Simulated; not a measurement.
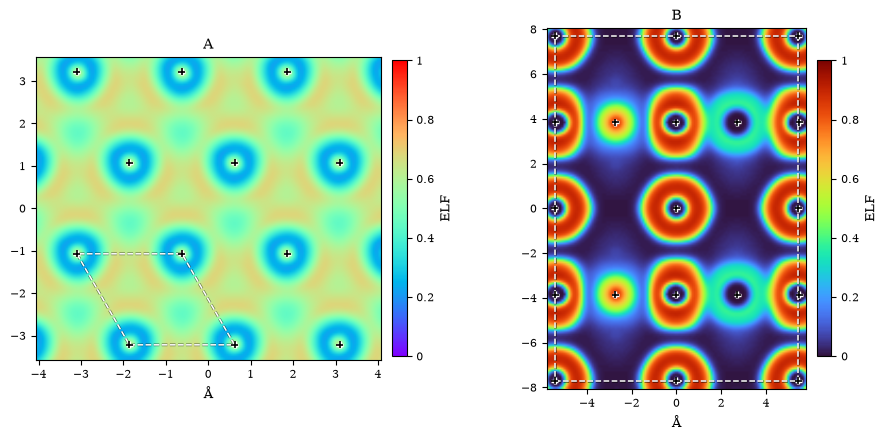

The ELF of 2 systems, each on a plane through atoms (crosses mark nuclei in the plane).

Level of theory: DFT LDA, scalar-relativistic, plane waves, PAW.

System 1: Si, the (001) plane of the conventional cell. Space group P6₃/mmc; a generated structure, not necessarily the stable one; computed pressure about 35 GPa in this cell.

```
Si
1.0
     2.47716    0.00000    0.00000
    -1.23858    2.14528    0.00000
     0.00000    0.00000    4.16145
Si
2
Direct
  0.33333 0.66667 0.25000
  0.66667 0.33333 0.75000
```

System 2: Cs2AgSbBr6, the (101) plane of the conventional cell. Space group Fm-3m; a generated structure, not necessarily the stable one.

```
Cs Ag Sb Br
1.0
    10.89472    0.00000    0.00000
     0.00000   10.89472    0.00000
     0.00000    0.00000   10.89472
Cs Ag Sb Br
8 4 4 24
Direct
  0.25000 0.25000 0.25000
  0.75000 0.75000 0.25000
  0.75000 0.25000 0.75000
  0.25000 0.75000 0.75000
  0.75000 0.25000 0.25000
  0.25000 0.75000 0.25000
  0.25000 0.25000 0.75000
  0.75000 0.75000 0.75000
  0.00000 0.00000 0.00000
  0.50000 0.50000 0.00000
  0.50000 0.00000 0.50000
  0.00000 0.50000 0.50000
  0.50000 0.00000 0.00000
  0.00000 0.50000 0.00000
  0.00000 0.00000 0.50000
  0.50000 0.50000 0.50000
  0.24701 0.00000 0.00000
  0.74701 0.50000 0.00000
  0.74701 0.00000 0.50000
  0.24701 0.50000 0.50000
  0.75299 0.00000 0.00000
  0.25299 0.50000 0.00000
  0.25299 0.00000 0.50000
  0.75299 0.50000 0.50000
  0.00000 0.24701 0.00000
  0.50000 0.74701 0.00000
  0.50000 0.24701 0.50000
  0.00000 0.74701 0.50000
  0.50000 0.25299 0.00000
  0.00000 0.75299 0.00000
  0.00000 0.25299 0.50000
  0.50000 0.75299 0.50000
  0.00000 0.00000 0.24701
  0.50000 0.50000 0.24701
  0.50000 0.00000 0.74701
  0.00000 0.50000 0.74701
  0.50000 0.00000 0.25299
  0.00000 0.50000 0.25299
  0.00000 0.00000 0.75299
  0.50000 0.50000 0.75299
```

Which map belongs to which system?

Panel A is system 1, Si: the plane holds Si. Si–Si (2.48 Å): the ELF peaks at about 0.65 between the atoms. Panel B is system 2, Cs2AgSbBr6: the plane holds Cs, Ag, Sb and Br. Ag–Br (2.69 Å): the ELF is about 0.20 at the midpoint.

Cost: of two timed runs behind this (LDA cell relaxation; inputs of 2 to 10 atoms), the shorter took 20 s of wall time and the longer 27 s, on 1 to 8 threads of Intel Xeon Platinum 8259CL (Skylake/Cascade Lake) or Intel Xeon Platinum 8488C (Sapphire Rapids). Launch command of the longer: `dft run input.yaml --threads 1 --pin off --max-ram 4096MiB --backend cpu --events-out ev --progress --plain --runs-dir out`. The hosts were shared, and the program was a development build.
